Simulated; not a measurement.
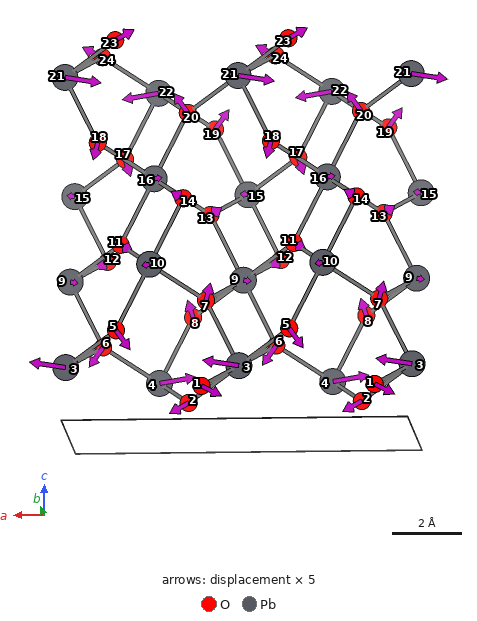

This is a relaxation of a slab of composition PbO2 (cut from the P4_2/mnm phase). The starting structure is drawn; purple arrows show the displacements, 5 times their true length.

Style: ball-and-stick. Shown: the 2 × 1 repeat of the cell, outlined in the plane, without the vacuum, from a free direction.

The slab is the (1 0 1) face of PbO2.

Level of theory: DFT PBE, scalar-relativistic, plane waves, PAW.

Input
```yaml
crystal:
  lattice:
    - [5.0826192992, 0.0, 0.0]
    - [0.0, 6.1386007489, 0.0]
    - [0.0, 0.0, 25.3061294765]
  atoms:
    - { symbol: O, position: [0.1919966893, 0.9743953277, 0.2963708854] }
    - { symbol: O, position: [0.3080033107, 0.4743953277, 0.2963708854] }
    - { symbol: Pb, position: [0.0, 0.6855456608, 0.3310602254] }
    - { symbol: Pb, position: [0.5, 0.1855456608, 0.3310602254] }
    - { symbol: O, position: [0.6919966893, 0.896695994, 0.3657495653] }
    - { symbol: O, position: [0.8080033107, 0.396695994, 0.3657495653] }
    - { symbol: O, position: [0.1919966893, 0.6599409885, 0.4089974019] }
    - { symbol: O, position: [0.3080033107, 0.1599409885, 0.4089974019] }
    - { symbol: Pb, position: [0.0, 0.3710913217, 0.4436867418] }
    - { symbol: Pb, position: [0.5, 0.8710913217, 0.4436867418] }
    - { symbol: O, position: [0.6919966893, 0.5822416548, 0.4783760817] }
    - { symbol: O, position: [0.8080033107, 0.0822416548, 0.4783760817] }
    - { symbol: O, position: [0.1919966893, 0.3454866493, 0.5216239183] }
    - { symbol: O, position: [0.3080033107, 0.8454866493, 0.5216239183] }
    - { symbol: Pb, position: [0.0, 0.0566369825, 0.5563132582] }
    - { symbol: Pb, position: [0.5, 0.5566369825, 0.5563132582] }
    - { symbol: O, position: [0.6919966893, 0.2677873157, 0.5910025981] }
    - { symbol: O, position: [0.8080033107, 0.7677873157, 0.5910025981] }
    - { symbol: O, position: [0.1919966893, 0.0310323101, 0.6342504347] }
    - { symbol: O, position: [0.3080033107, 0.5310323101, 0.6342504347] }
    - { symbol: Pb, position: [0.0, 0.7421826433, 0.6689397746] }
    - { symbol: Pb, position: [0.5, 0.2421826433, 0.6689397746] }
    - { symbol: O, position: [0.6919966893, 0.9533329765, 0.7036291146] }
    - { symbol: O, position: [0.8080033107, 0.4533329765, 0.7036291146] }
basis:
  ecutwfc: 420
kpoints:
  mp_grid: { grid: [7, 6, 1] }
hamiltonian:
  xc: pbe
scf:
  occupations: { method: gaussian, width: 0.1 }
output:
  forces: true
  eigenvalues: true
  write_density: true
  write_potential: true
  elf: true
  volumetric_format: npy
relax:
  adjacent_minimum: "off"
  f_tol: 0.02
  max_steps: 60
efield:
  axis: 3
  dipole_correction: true
  ramp_width: 0.04
```

Launched with:
```bash
dft run input.yaml --threads 4 --pin off --max-ram 10240MiB --backend cpu --events-out ev --progress --plain --runs-dir out
```

Question: Atoms of which element are displaced furthest, and by how much?

Answer: Lead: up to 0.22 Å, against 0.15 Å for oxygen.

Question: What happened in the run?

Answer: After 8 geometry steps the energy has fallen by 0.911 eV per cell of the calculation. The largest force component goes from 1.6 to 0.003 eV/Å. The largest moves relative to the structure's centre, 0.22 Å, are those of Pb3, Pb4, Pb21 and Pb22. Pb22 goes at 80° to the normal (−c side). Largest moves by element: Pb 0.22 Å, O 0.15 Å. The cell doesn't change. Near-neighbour distances that change, for instance: O19–Pb22 2.214 → 2.386 Å, O1–Pb3 2.206 → 2.086 Å, O5–Pb10 2.206 → 2.254 Å, O17–Pb22 2.206 → 2.164 Å. Bond angles that change, for instance: O19–Pb21–O24 180.0° → 166.1°, O20–Pb21–O23 180.0° → 169.0°, O18–Pb21–O24 102.6° → 112.1°.

A run of the PBE relaxation behind this (24 atoms in its input) took 13 min of wall time on 4 threads of Arm Neoverse V1, with a peak memory of 2.8 GiB. The host was shared, and the program was a development build.
